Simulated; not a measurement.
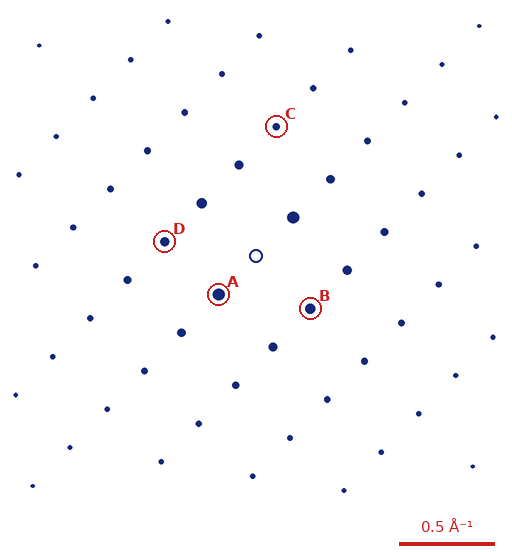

Computed electron diffraction pattern, 300 kV, single scattering only, B = 0.8 Å². The zone axis points towards the electron source and the pattern is seen from the source side.

Crystal: Ba, space group Im-3m (No. 229), a = 5.020 Å. Structure: the input geometry of an electronic-structure calculation (not necessarily at equilibrium).

```csv
atom,site,symmetry,x,y,z
Ba,2a,m-3m,0.0000,0.0000,0.0000
```

Spot A is indexed -1 1 0 and spot B 0 0 2.

> Index the other marked spots.

C = −2A − B = 2 -2 -2 (d = 1.449 Å). D = A − B = -1 1 -2 (d = 2.049 Å).

> Give [uvw].

The cross product of A and B is parallel to [110]; every spot obeys hu + kv + lw = 0.

Time and hardware: a run of the PBE single point with spin-orbit coupling behind this took 27 s of wall time on 4 threads (processor not recorded). The program was a development build.
